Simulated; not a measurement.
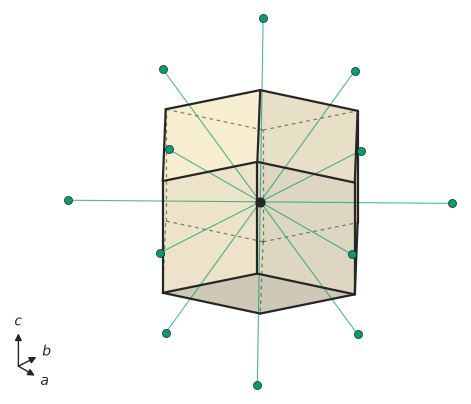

For MgS, coordinates from a relaxation with DFT PBE, scalar-relativistic, plane waves, PAW; the starting structure was generated, so it need not be a known form of this composition: the Wigner–Seitz cell of the crystal's lattice, with lines to the lattice points that define its faces. Geometry calculated from the standardised cell; symmetry tolerance 0.002 Å.

a = 4.028 Å, b = 4.028 Å, c = 9.869 Å, α = 90.00°, β = 90.00°, γ = 120.00°; space group No. 160, R3m, hexagonal axes.

> Describe the polyhedron.

A rhombic dodecahedron: 12 faces (12 with 4 edges), 24 edges, 14 vertices. Its volume is that of the primitive cell, 46.2 Å³.

> Which lattice vectors do the faces bisect?

| example | length (Å) | faces | edges of each | area (Å²) |
| --- | --- | --- | --- | --- |
| a | 4.03 | 12 | 4 | 5.7 |

Run time: a run of the PBE cell relaxation behind this (6 atoms in its input) needed 82 s of wall time on one thread of Arm Neoverse N1. The host was shared, so the time is rough. The program was a development build.
